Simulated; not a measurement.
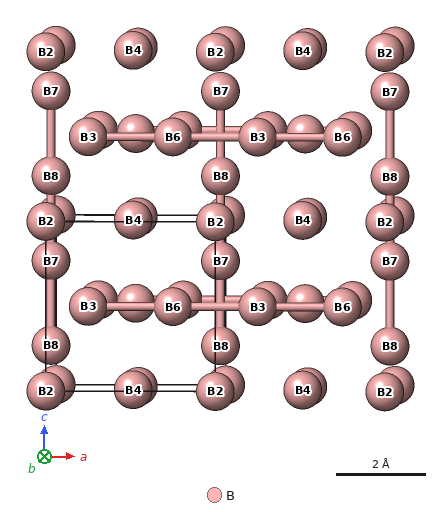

A crystal of B (built on the beta-tungsten (A15)_223 type) (coarse preliminary run), before the relaxation. The picture is a ball-and-stick view of the cell of the calculation, repeated 2 × 1 × 2 with one cell outlined, seen from a free direction.

Case: beta-tungsten (A15) type (Pm-3n, No. 223).

Method: DFT PBEsol, scalar-relativistic, plane waves, PAW.

Input file:
```yaml
crystal:
  lattice:
    - [3.8397621299, 0.0, 0.0]
    - [0.0, 3.8397621299, 0.0]
    - [0.0, 0.0, 3.8397621299]
  atoms:
    - { symbol: B, position: [0.5, 0.5, 0.5] }
    - { symbol: B, position: [0.0, 0.0, 0.0] }
    - { symbol: B, position: [0.25, 0.0, 0.5] }
    - { symbol: B, position: [0.5, 0.25, 0.0] }
    - { symbol: B, position: [0.5, 0.75, 0.0] }
    - { symbol: B, position: [0.75, 0.0, 0.5] }
    - { symbol: B, position: [0.0, 0.5, 0.75] }
    - { symbol: B, position: [0.0, 0.5, 0.25] }
basis:
  ecutwfc: 420
kpoints:
  mp_grid: { grid: [4, 4, 4] }
hamiltonian:
  xc: pbesol
scf:
  occupations: { method: gaussian, width: 0.1 }
  lower_state_search: "off"
output:
  forces: true
  stress: true
  eigenvalues: true
relax:
  adjacent_minimum: "off"
  f_tol: 0.04
  max_steps: 70
  cell: { stress_tol: 0.4 }
```

### Where does the relaxation end?

After 3 accepted moves (4 points after the start) the energy has fallen by 90.7 meV per atom. All forces vanish by symmetry, so only the cell relaxes. Pressure: −25.99 GPa at the start and −0.25 GPa at the end. The SCF was repeated once at an unchanged geometry on a basis and grid sized afresh for the cell, which shifted the energy by 0.9 meV per atom at most. The atoms keep their places relative to the cell (all moves are under 0.005 Å). The drawn cell changes as follows: a = b = c 3.840 → 3.656 Å (−4.8 %); the volume changes by −13.7 %. Near-neighbour distances that change, for instance: B3–B6 1.920 → 1.828 Å. The space group stays Pm-3n (No. 223). The run took about 7 core-seconds on a shared host.

History of the run:

| step | E − E(0), meV/atom | pressure, GPa | volume, Å³/atom | note |
| --- | --- | --- | --- | --- |
| 0 | 0.00 | -25.99 | 7.077 |  |
| 1 | -72.90 | -13.56 | 6.508 |  |
| 2 | -89.94 | 5.23 | 5.985 |  |
| 3 | -91.66 | 0.02 | 6.107 |  |
| 4 | -90.75 | -0.25 | 6.107 | same geometry, new basis |

Final geometry:

```xyz
8
Lattice="3.6558 0.0000 0.0000 0.0000 3.6558 0.0000 0.0000 0.0000 3.6558" Properties=species:S:1:pos:R:3 pbc="T T T"
B     1.8279    1.8279    1.8279
B     0.0000    3.6558    0.0000
B     0.9139    3.6558    1.8279
B     1.8279    0.9139    3.6558
B     1.8279    2.7418    3.6558
B     2.7418    0.0000    1.8279
B     3.6558    1.8279    2.7418
B     3.6558    1.8279    0.9139
```

The end point in the same view:

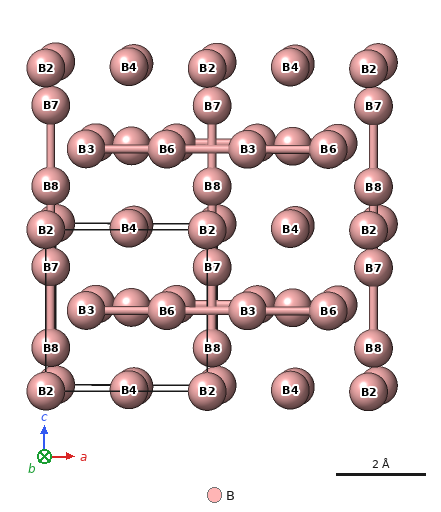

Limits of the set-up: the k-point mesh is coarse for a cell with partly filled bands.
